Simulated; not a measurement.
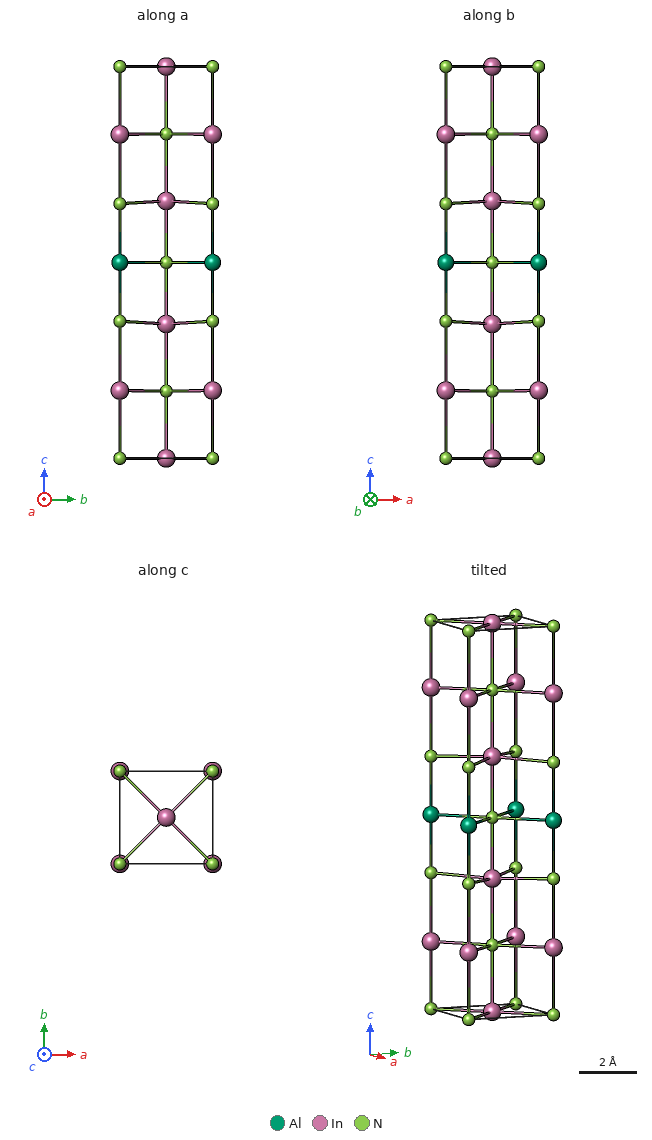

This ball-and-stick model is shown along the a axis, along the b axis, along the c axis and slightly off an axis. The conventional unit cell is outlined; an atom on or near a face, edge or corner is repeated at each equivalent position.

Lattice parameters: a = 3.2775 Å, b = 3.2775 Å, c = 13.8374 Å, α = 90.000°, β = 90.000°, γ = 90.000°.

Question: Give the structure in the form of a CIF in P1 with every atom of the cell, with free fractional coordinates to two decimals.

Answer:
```cif
data_structure
_symmetry_space_group_name_H-M 'P 1'
_symmetry_Int_Tables_number 1
_cell_length_a 3.2775
_cell_length_b 3.2775
_cell_length_c 13.8374
_cell_angle_alpha 90.000
_cell_angle_beta 90.000
_cell_angle_gamma 90.000
_cell_volume 148.64
loop_
_atom_site_label
_atom_site_type_symbol
_atom_site_fract_x
_atom_site_fract_y
_atom_site_fract_z
_atom_site_occupancy
Al1 Al 0.00 0.00 0.50 1
In1 In 0.00 0.00 0.83 1
In2 In 0.50 0.50 0.66 1
In3 In 0.50 0.50 0.34 1
In4 In 0.00 0.00 0.17 1
In5 In 0.50 0.50 0.00 1
N1 N 0.00 0.00 0.00 1
N2 N 0.50 0.50 0.83 1
N3 N 0.00 0.00 0.65 1
N4 N 0.50 0.50 0.50 1
N5 N 0.00 0.00 0.35 1
N6 N 0.50 0.50 0.17 1
```

The structure was taken from a structure type filled with these elements by a generator (whether the compound takes this form wasn't checked). The final geometry of a relaxation with DFT PBE, scalar-relativistic, plane waves, PAW is shown.

Run time: the PBE cell relaxation behind this (12 atoms in its input) took 5.1 min on one thread of Arm Neoverse V1, with a peak memory of 0.78 GiB. Launch command: `dft run input.yaml --threads 1 --pin off --max-ram 2560MiB --backend cpu --events-out ev --progress --plain --runs-dir out`. The host was shared with other jobs. The program was a development build.
